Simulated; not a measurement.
# MgO: what the fields show

Input file:

```
crystal:
  lattice:
    - [3.48401978, 0.0, 0.0]
    - [-1.74200989, 3.0172496368, 0.0]
    - [0.0, 0.0, 4.1853204555]
  atoms:
    - { symbol: Mg, position: [0.3333333333, 0.6666666667, 0.25] }
    - { symbol: Mg, position: [0.6666666667, 0.3333333333, 0.75] }
    - { symbol: O, position: [0.6666666667, 0.3333333333, 0.25] }
    - { symbol: O, position: [0.3333333333, 0.6666666667, 0.75] }
kpoints:
  mp_grid: { grid: [12, 12, 6] }
  band_path:
    path:
      - [0.0, 0.0, 0.0]
      - [0.5, 0.0, 0.0]
      - [0.3333333333, 0.3333333333, 0.0]
      - [0.0, 0.0, 0.5]
      - [0.5, 0.0, 0.5]
      - [0.3333333333, 0.3333333333, 0.5]
    npoints: 1
hamiltonian:
  xc: r2scan
scf:
  occupations: { method: fixed }
  n_extra_bands: 5
output:
  forces: true
  stress: true
  eigenvalues: true
  write_density: true
  write_potential: true
  elf: true
  volumetric_format: npy
```

Command:

```sh
dft run input.yaml --threads 2 --pin off --max-ram 2211MiB --backend cpu --events-out ev --progress --plain --runs-dir out
```

Below, planes, directions and counts refer to the conventional cell (a = 3.48 Å, b = 3.48 Å, c = 4.19 Å, α = 90.00°, β = 90.00°, γ = 120.00°).

Space group P6₃/mmc; started from the h-MgO (five-fold) prototype, which need not be the ambient phase.

Theory: DFT, r2SCAN, plane waves, PAW.

The density is the valence pseudo-density of a PAW calculation; it isn't the true density close to the nuclei.

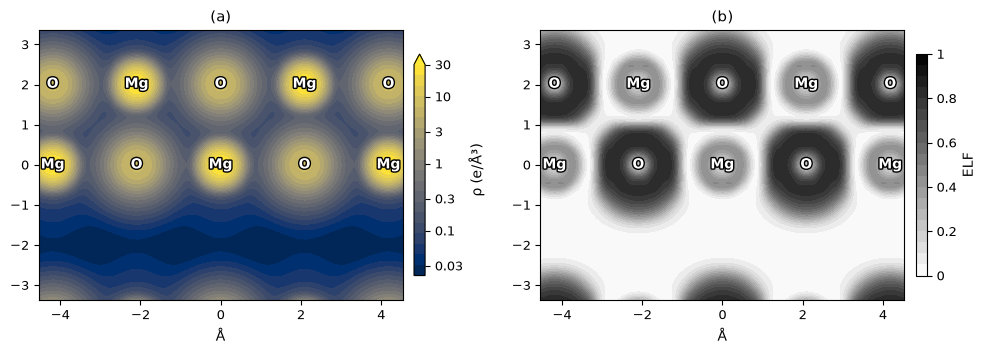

Figure 1. (a) valence charge density (pseudo); (b) electron localisation function on the (110) plane of the conventional cell.

Describe what can be read from this map.

The plane passes through Mg and O nuclei.
Mg–O (2.01 Å): ρ is about 0.41 e/Å³ halfway; the ELF peaks at about 0.85 in the valence shell of O, 0.7 Å from its nucleus, and is about 0.35 at the midpoint; an ionic contact with no shared pair.
Mg–O (2.09 Å): ρ is about 0.34 e/Å³ halfway; the ELF peaks at about 0.85 in the valence shell of O, 0.7 Å from its nucleus, and is about 0.35 at the midpoint: a closed-shell, largely ionic contact.
Between the atoms the lowest density in this plane is 0.02 e/Å³.

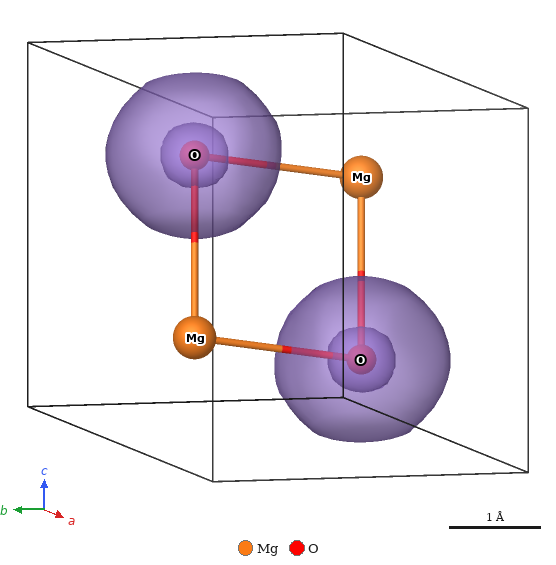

Figure 2. Isosurface of the electron localisation function at 0.7 (purple), seen at an oblique angle. Core shells and regions of very low density are left out. Sticks mark near contacts.

Describe the localisation domains.

The ELF exceeds this value in two regions wrapped around O (the valence shell of each), counted in one cell of 4 atoms. Any copies at cell faces, edges or corners count once.

Does the calculation make it a metal, or give it a gap?

It is gapped, with a Kohn–Sham gap of 4.1 eV at the computed k-points (the band edges may lie off the mesh, which would make the gap smaller).

Cost: the r2SCAN single point behind this (4 atoms in its input) needed 15 s of wall time on 2 threads (processor not recorded). The program was a development build.
